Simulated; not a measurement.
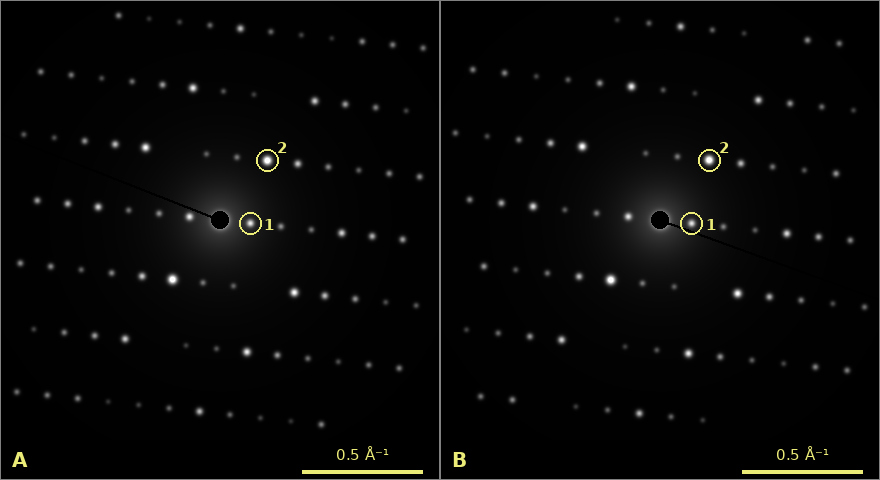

Kinematic electron diffraction patterns (300 kV, B = 0.5 Å², same scale) along [1-10] of the run's own cell, for the start and the end of one relaxation of KEuSe2 with DFT PBEsol, scalar-relativistic, plane waves, PAW. k mesh 10×10×10. The start is a generated model structure, and the relaxation ends in the nearest stationary point of its symmetry, not necessarily the ground state. Spot 1 is -1 -1 -1 and spot 2 is -1 -1 -2 in both.

Start structure:

```yaml
crystal:
  lattice:
    - [2.15371, 1.24345, 7.81881]
    - [-2.15371, 1.24345, 7.81881]
    - [0.00000, -2.48690, 7.81881]
  atoms:
    - { symbol: K, position: [0.50000, 0.50000, 0.50000] }
    - { symbol: Eu, position: [0.00000, 0.00000, 0.00000] }
    - { symbol: Se, position: [0.26670, 0.26670, 0.26670] }
    - { symbol: Se, position: [0.73330, 0.73330, 0.73330] }
```

> Which pattern belongs to the start structure, and which to the relaxed one?

A is the start: its cell gives d(1) = 7.819 Å, d(2) = 3.147 Å and an angle of 57.5°. B is the relaxed structure, with d(1) = 7.506 Å (-4.0 %), d(2) = 3.088 Å (-1.9 %) and 56.7°.

> What did the relaxation do to the structure and the energy?

The volume changed by -5.9 % to 29.55 Å³ an atom; with the mean shift removed, the atoms moved by up to 0.06 Å relative to the cell; the space group stayed R-3m (No. 166); the free energy fell by 13 meV an atom. Relaxed cell: a = 7.899 Å, b = 7.899 Å, c = 7.899 Å, α = 31.32°, β = 31.32°, γ = 31.32°.

The PBEsol cell relaxation behind this (4 atoms in its input) took 2.4 min on 4 threads of Arm Neoverse V1, with a peak memory of 1.1 GiB. The command was `dft run input.yaml --threads 4 --pin off --max-ram 8192MiB --backend cpu --events-out ev --progress --plain --runs-dir out`. The host was shared, and the program was a development build.
